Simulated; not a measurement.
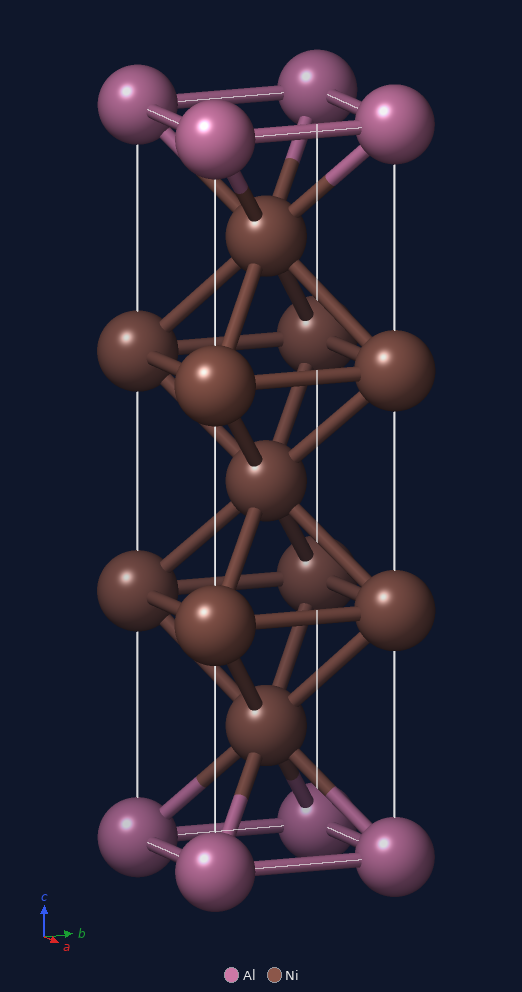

View slightly off an axis, drawn as a ball-and-stick model. Atoms at the boundary of the conventional unit cell (the box) are drawn once for each face, edge or corner they touch. Cell: a = 2.61 Å, b = 2.61 Å, c = 9.96 Å, α = 90.00°, β = 90.00°, γ = 90.00°.

The structure was taken from a structure type filled with these elements by a generator (whether the compound takes this form wasn't checked). Earlier steps of the study may have refined or changed the cell and positions. It was run through an electronic-structure code as a DFT input.

Give a description of the structure.

The material is AlNi$_{5}$. The atoms follow space group P4/mmm (No. 123); the Bravais lattice is primitive tetragonal. The cell has 6 atoms, namely 1 Al, 5 Ni. About every Al there are eight Ni and four Al in a cuboctahedral arrangement (about 2.5 Å to Ni, 2.6 Å to Al). Ni takes three kinds of site: 2h with eight Ni and four Al in a cuboctahedral arrangement (about 2.5 to 2.6 Å to Ni, 2.5 Å to Al); 2g with twelve Ni in a cuboctahedral arrangement at about 2.5 to 2.6 Å; 1d with twelve Ni in a cuboctahedral arrangement at about 2.5 to 2.6 Å. The bonds build a three-dimensional framework.

Setup: DFT PBE, scalar-relativistic, plane waves, PAW; a kinetic-energy cutoff of 420 eV, the zone sampled with 14×14×4 points, Gaussian smearing of 0.1 eV, collinear spins.

Which atoms carry magnetic moments in this run, and how do they order?

The state reached is ferromagnetic. Sizes: Ni 0.6 to 0.7 μB; net moment 2.0 μB in the run's cell of 6 atoms.

What is the band gap, if any?

No gap: in this calculation bands cross the Fermi level.

What are the atomic charges by Bader's partition?

Al +1.75 e; Ni -0.88 to +0.01 e.

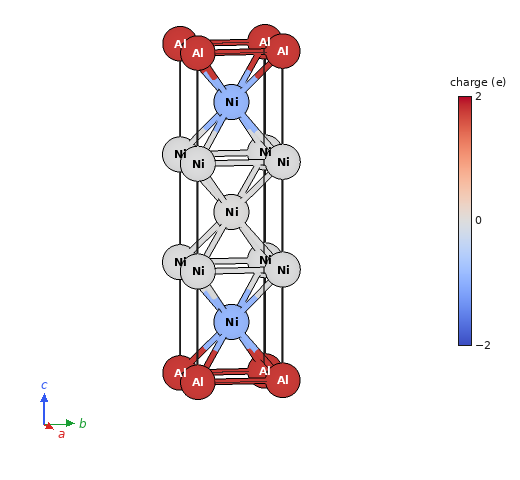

The atoms coloured by those charges. The run's cell of 6 atoms is drawn.

Is the structure in equilibrium?

Yes. All forces vanish to within 0.01 eV/Å. The pressure is 0.0 GPa, close to zero.
